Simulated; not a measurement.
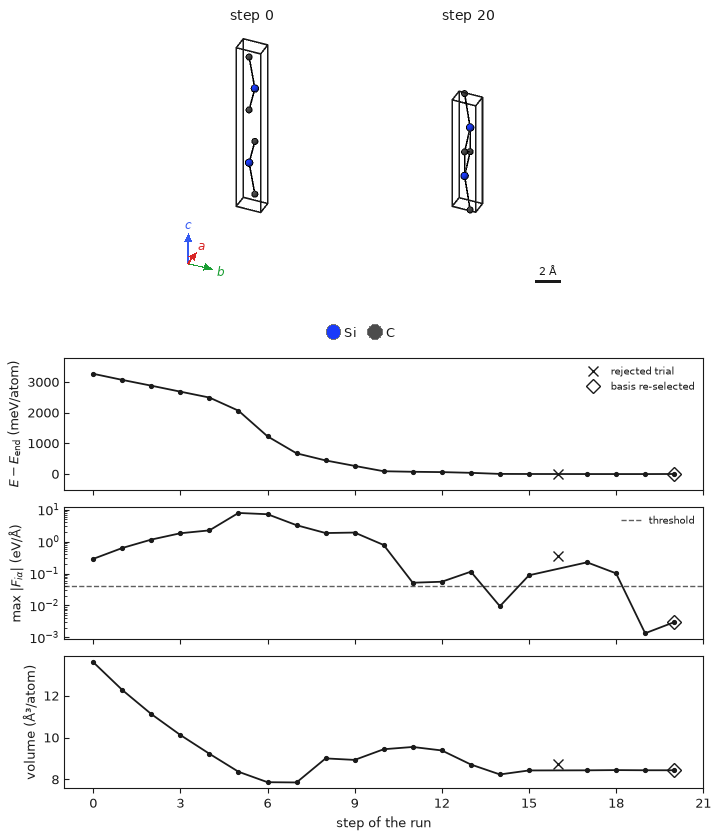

First and last geometry of a relaxation of a crystal of SiC2 (a generated structure, set up in P6_3/mmc) (coarse preliminary run), with the history of the run. Style: ball-and-stick. Shown: the cell of the calculation, from a free direction.

The calculation used DFT PBE, scalar-relativistic, plane waves, PAW.

Input
```yaml
crystal:
  lattice:
    - [2.66343029, 0.0, 0.0]
    - [-1.33171514, 2.30659829, 0.0]
    - [0.0, 0.0, 13.29031146]
  atoms:
    - { symbol: Si, position: [0.33333333, 0.66666667, 0.75] }
    - { symbol: Si, position: [0.66666667, 0.33333333, 0.25] }
    - { symbol: C, position: [0.33333333, 0.66666667, 0.08333333] }
    - { symbol: C, position: [0.33333333, 0.66666667, 0.41666667] }
    - { symbol: C, position: [0.66666667, 0.33333333, 0.58333333] }
    - { symbol: C, position: [0.66666667, 0.33333333, 0.91666667] }
basis:
  ecutwfc: 420
kpoints:
  mp_grid: { grid: [6, 6, 2] }
hamiltonian:
  xc: pbe
scf:
  occupations: { method: gaussian, width: 0.1 }
  lower_state_search: "off"
output:
  forces: true
  stress: true
  eigenvalues: true
relax:
  adjacent_minimum: "off"
  f_tol: 0.04
  max_steps: 70
  cell: { stress_tol: 0.4 }
```

Launched with:
```bash
dft run input.yaml --threads 1 --pin off --max-ram 2560MiB --backend cpu --events-out ev --progress --plain --runs-dir out
```

What do the curves and the structures tell?

Answer. It converged. Over 18 accepted moves (20 points after the start) the energy falls by 3270 meV per atom. Largest force component: 0.29 eV/Å at the start, 0.003 eV/Å at the end. Pressure: −21.05 GPa at the start and −0.26 GPa at the end. The line search rejected the trial step at point 16 of the run, counted from 0. At 1 point the geometry stayed and the basis and grid were re-selected for the new cell (energy shift of 2.1 meV per atom at most each time). The largest moves relative to the cell, 0.96 Å, are those of C3, C4, C5 and C6. C4 goes along +c. Si stays in place. The volume changes by −38.0 %, with a = b 2.663 → 2.561 Å (−3.9 %), c 13.290 → 8.918 Å (−32.9 %). Near-neighbour distances that change, for instance: Si1–C3 4.430 → 2.017 Å, C3–C6 2.696 → 1.538 Å, Si1–C5 2.696 → 2.855 Å, Si1–Si1 2.663 → 2.561 Å. New near contacts form: C3–C6 (2.70 → 1.54 Å), C4–C5 (2.70 → 1.54 Å), Si1–C3 (4.43 → 2.02 Å), Si1–C4 (4.43 → 2.02 Å). The space group stays P6_3/mmc (No. 194).

Limits of the set-up: the k-point mesh may be coarse for a cell with partly filled bands.

Time and hardware: the PBE cell relaxation behind this (6 atoms in its input) needed 17 s (wall time) on one thread of Intel Xeon 6975P-C (Granite Rapids), with a peak memory of 0.36 GiB. The host was shared with other jobs. The program was a development build.
